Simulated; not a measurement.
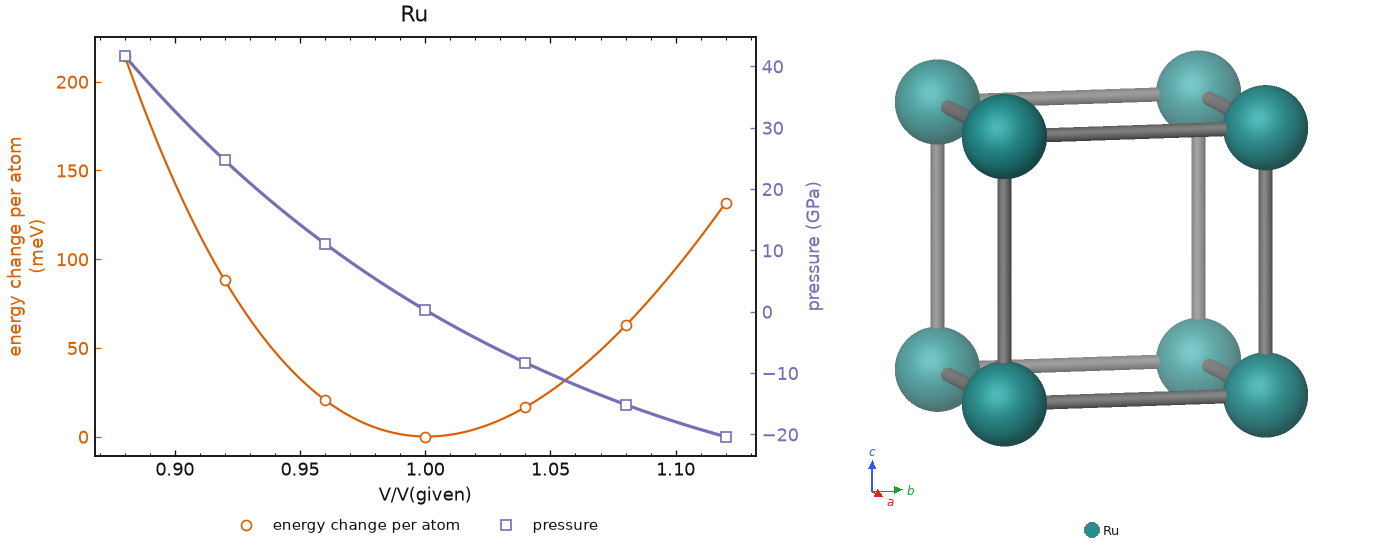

The figure shows the energy change per atom and pressure against V/V(given) for Ru, space group Pm-3m (No. 221). The conventional cell is drawn beside the plot.

Cell as given: a = 2.490 Å, b = 2.490 Å, c = 2.490 Å, α = 90.00°, β = 90.00°, γ = 90.00°; 1 atom.

Computed with an electronic-structure code: plane-wave DFT, scalar-relativistic PAW made under PBE with cores redone for the functional, no dispersion; the given relaxed cell is scaled uniformly, energy at zero smearing counts from the unscaled cell, pressure at the given Fermi-Dirac smearing is positive in compression. Level: r2SCAN, spin-polarised.

- wave cutoff: 500 eV
- smearing width: 0.05 eV
- k mesh: 14×14×14

V(given) is 15.45 Å³/atom.

How stiff is the solid, and where is its volume at rest?

A third-order Birch–Murnaghan fit gives V0 = 15.46 Å³/atom, B0 = 239 GPa and B′ = 4.8.

How does the pressure vary with V/V(given)?

It falls from 41.71 GPa at V/V(given) 0.88 to −20.39 GPa at 1.12, and changes sign near 1.00.

Limits of the calculation: search for a lower magnetic state is off.

The computed values:

| V/V(given) | energy change per atom (meV) | pressure (GPa) |
| --- | --- | --- |
| 0.88 | 215 | 41.71 |
| 0.92 | 88 | 24.65 |
| 0.96 | 21 | 11.08 |
| 1.00 | 0 | 0.27 |
| 1.04 | 17 | −8.32 |
| 1.08 | 63 | −15.15 |
| 1.12 | 132 | −20.39 |

Timing: 7 timed runs behind this (r2SCAN equation of state) needed 7.9 to 38 s of wall time each (median 9.2 s), on 2 threads of Arm Neoverse V1. Launch command: `dft run input.yaml --threads 2 --pin off --max-ram 6144MiB --backend cpu --events-out ev --progress --plain --runs-dir out`. The hosts were shared, so the times are rough. The program was a development build.
